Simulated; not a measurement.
System: BaAu₂, space group P6/mmm (No. 191) (cell built by us, not taken from a database).

Input of the run:
```
crystal:
  lattice:
    - [4.8847229522, 0.0, 0.0]
    - [-2.4423614761, 4.230294167, 0.0]
    - [0.0, 0.0, 4.2202988229]
  atoms:
    - { symbol: Ba, position: [0.0, 0.0, 0.0] }
    - { symbol: Au, position: [0.3333333333, 0.6666666667, 0.5] }
    - { symbol: Au, position: [0.6666666667, 0.3333333333, 0.5] }
basis:
  ecutwfc: 420
  ecutrho_ratio: 4
kpoints:
  mp_grid: { grid: [8, 8, 8] }
hamiltonian:
  xc: pbe
scf:
  occupations: { method: methfessel_paxton, width: 0.2 }
output: {}
phonons:
  supercell: [2, 2, 2]
  qpath:
    path:
      - [[0.0, 0.0, 0.0], [0.5, 0.0, 0.0], [0.33333333, 0.33333333, 0.0], [0.0, 0.0, 0.0], [0.0, 0.0, 0.5], [0.5, 0.0, 0.5], [0.33333333, 0.33333333, 0.5], [0.0, 0.0, 0.5]]
      - [[0.5, 0.0, 0.5], [0.5, 0.0, 0.0]]
      - [[0.33333333, 0.33333333, 0.5], [0.33333333, 0.33333333, 0.0]]
    npoints: 6
  electrical_resistivity: { mesh: [16, 16, 16], temperatures: [50, 100, 200, 300, 500] }
  superconductivity: { mesh: [16, 16, 16], eliashberg_equations: false }
```

Run as:
```bash
dft run input.yaml --threads 8 --pin off --max-ram 15360MiB --backend cpu --events-out ev --progress --plain --runs-dir out
```

Method: plane-wave density functional theory, PAW datasets, Methfessel-Paxton smearing 0.2 eV: Eliashberg function alpha2F from a displaced supercell, averaged over each step of the axis. Level: PBE, no spin polarisation.

- PAW set: soft_2
- wave cutoff: 420 eV
- k mesh: 8×8×8
- supercell: (2, 2, 2)
- fine mesh: 16×16×16

What does the calculation give for the Eliashberg function α²F against phonon energy?

The strongest peak lies near 5.2 meV, with others near 10.3, 12.3 and 13.5 meV; the spectrum ends near 14.2 meV.

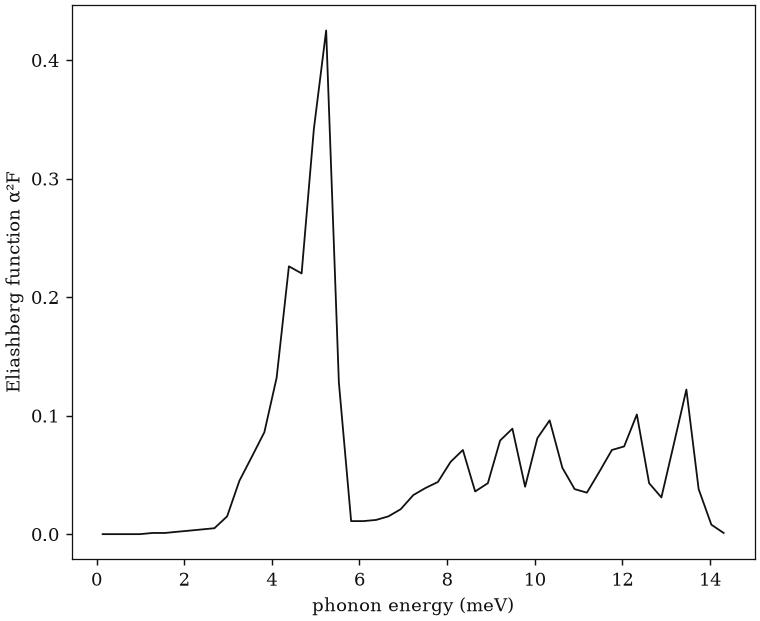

Limits of the calculation: no spin-orbit coupling, which matters for these elements; not converged in the fine mesh; small supercell, couplings not converged in it.

The PBE phonon run behind this took 5.3 min of wall time on 8 threads of Arm Neoverse V1, with a peak memory of 8.1 GiB. The host was shared, and the program was a development build.
